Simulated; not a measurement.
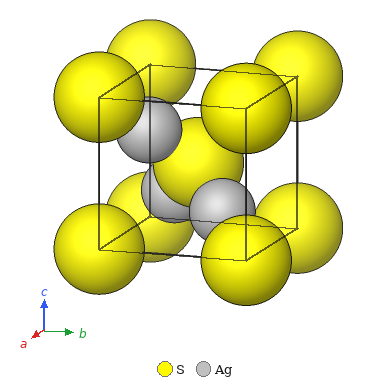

The figure gives a space-filling picture of the atoms, viewed slightly off an axis. Thin lines show the conventional unit cell, with boundary atoms drawn in all their periodic places. Cell: a = 5.11 Å, b = 5.11 Å, c = 5.11 Å, α = 90.00°, β = 90.00°, γ = 90.00°.

Shown is a generated cell, made by putting these elements into a known structure type (the compound may or may not exist in this form), as it stood before any relaxation. A calculation with the program used it as input.

Question: Explain the picture.

Answer: Its composition is Ag2S. Space group: Pn-3m (No. 224). Lattice: primitive cubic. Structure type: cuprite (Cu₂O) type. Atoms per cell: 6 (4 Ag, 2 S). Each S has four Ag in a tetrahedral arrangement at about 2.2 Å. Ag is coordinated by two S in a linear arrangement at about 2.2 Å.

Computational set-up: unnamed code, DFT, PAW plane waves, PBE, an energy cutoff of 420 eV, k-mesh 5×5×5, Methfessel-Paxton smearing of 0.017 eV, no spin polarisation.

Question: Is it conducting or gapped at this level?

Answer: A semiconductor at this level, with a gap of 1.77 eV on the k-mesh.

Question: What charge does Bader's analysis assign to each element?

Answer: Ag +0.27 e; S -0.55 e.

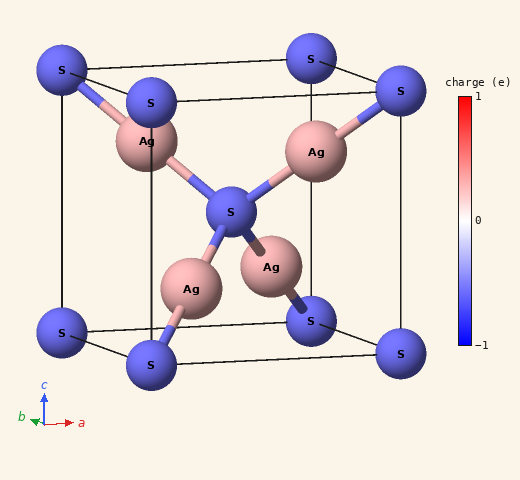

The atoms coloured by those charges. The run's cell of 6 atoms is drawn.

Question: Are forces and stress small enough to call this relaxed?

Answer: No. All forces vanish to within 0.01 eV/Å. The pressure is 13.5 GPa, so the cell would expand.

Time and hardware: the run behind this (6 atoms in its input) took 2.4 min of wall time on one thread (processor not recorded). The program was a development build.
